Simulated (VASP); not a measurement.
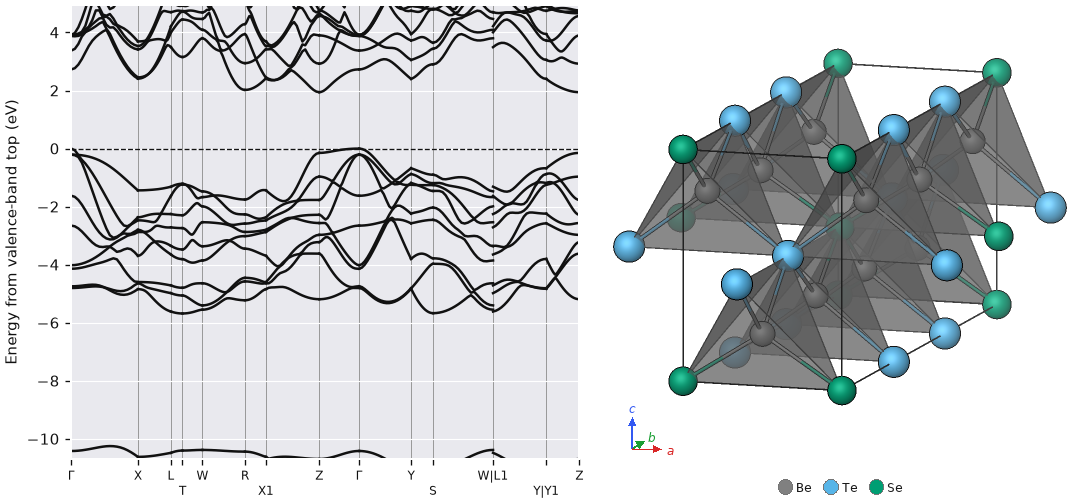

Band structure, beside the structure. Energies are counted from the top of the valence band.

System: Be3Te2Se, space group Imm2, 6 atoms in the primitive cell; a = 6.75 Å, b = 6.75 Å, c = 6.75 Å, α = 146.41°, β = 59.95°, γ = 131.89°.

Computed with VASP 6.6.1: PBE, VASP PAW PBE potentials, release 64 (Be, Te, Se), no spin polarisation, no spin-orbit coupling, 8×8×8 k mesh, 520 eV cutoff, Gaussian smearing of 0.03 eV.

Is there a gap? Give its size, its kind and where the band edges lie.

Answer. A semiconductor. The gap along this path is 1.94 eV and indirect, from the valence-band top at Γ to the conduction-band bottom at Z; the smallest direct gap is 2.09 eV, at Z. At R the lowest conduction band lies only 0.08 eV higher.

How much do the top valence band and the lowest conduction band disperse along the path?

Answer. The top valence band spans 1.8 eV and the lowest conduction band 2.2 eV.

How many bands meet at the valence-band top?

Answer. The top valence level at Γ is a single band, not degenerate (spin aside).

Spin-orbit coupling is left out, which matters for Te and Se. LDA, GGA and most meta-GGA functionals understate gaps. The cell was built by a generator and needn't be a form met in nature. In reduced coordinates of the cell that was run, X is (0.278, −0.278, −0.278), L is (0.472, −0.083, −0.472), T is (0.5, 0, −0.5), W is (0.75, −0.25, −0.25), R is (0.5, −0.5, 0), X1 is (0.722, −0.722, 0.278), Z is (0.5, −0.5, 0.5), Y is (0.305, 0.305, −0.305), S is (0.5, 0, 0), L1 is (0.528, 0.083, −0.528) and Y1 is (0.695, −0.305, 0.305).

Time and hardware: the PBE band structure behind this (6 atoms in its input) took 3.5 min of wall time on 8 MPI ranks of Intel Xeon Platinum 8488C (Sapphire Rapids). The command was `mpirun -np 8 vasp_std > vasp.out`. The host was shared with other jobs, which can slow a run.
